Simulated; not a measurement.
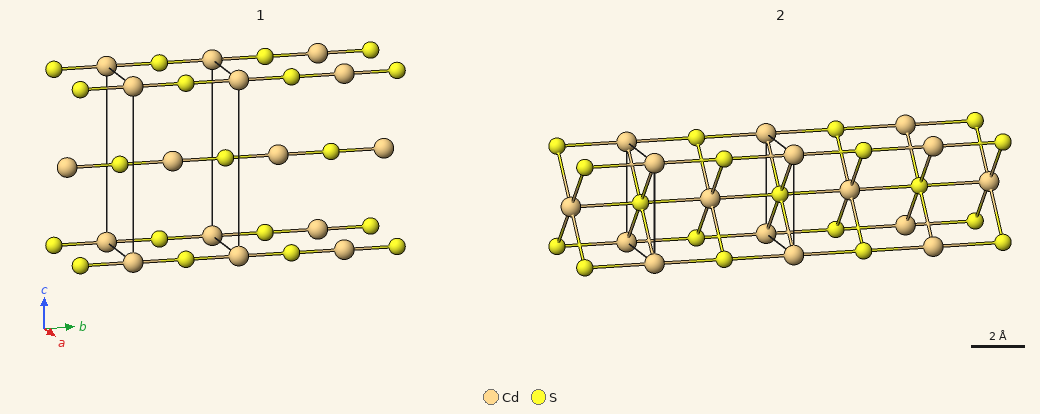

Two geometries of a crystal of CdS (a generated structure, set up in Immm) (coarse preliminary run), drawn at one scale. One is the start of a relaxation, the other its converged end. Style: ball-and-stick. Shown: the conventional cell (2 times the calculation's cell), repeated 1 × 2 × 1 with one cell outlined, slightly off an axis. Lengths and directions refer to the drawn axes.

Computed with DFT PBE, scalar-relativistic, plane waves, PAW. (plane-wave cutoff 420 eV; k-point mesh 6 × 6 × 6; occupations gaussian; smearing width 0.1 eV; no spin polarisation; cell and atoms relaxed; force threshold 0.04 eV/Å; at most 70 steps)

Which of the two is the end point?

Answer. Structure 2 is the relaxed one. The energy falls by 2.255 eV per cell of the calculation in 14 accepted moves (16 points after the start). All forces vanish by symmetry, so only the cell relaxes. The pressure goes from 20.56 to 0.05 GPa. The SCF was repeated twice at an unchanged geometry on a basis and grid sized afresh for the cell, which shifted the energy by 51.0 meV per cell of the calculation at most. The atoms keep their places relative to the cell (all moves are under 0.005 Å). Cell: a 3.699 → 3.890 Å (+5.1 %), b 4.153 → 5.483 Å (+32.0 %), c 6.828 → 3.889 Å (−43.0 %). Volume −20.9 %. Some distances before and after: Cd–S 3.883 → 2.750 Å, Cd–S 2.076 → 2.741 Å. New near contacts form, among them: Cd–S (3.88 → 2.75 Å). Within 0.06 Å the space group is Immm at the start and Fm-3m at the end; at a tighter tolerance it can be lower.

Run time: a run of the PBE cell relaxation behind this (2 atoms in its input) took 2.3 min on one thread of Intel Xeon at 2.5 GHz (Skylake/Cascade Lake), with a peak memory of 0.37 GiB. The command was `dft run input.yaml --threads 1 --pin off --max-ram 2560MiB --backend cpu --events-out ev --progress --plain --runs-dir out`. The host was shared, so the time is rough. The program was a development build.
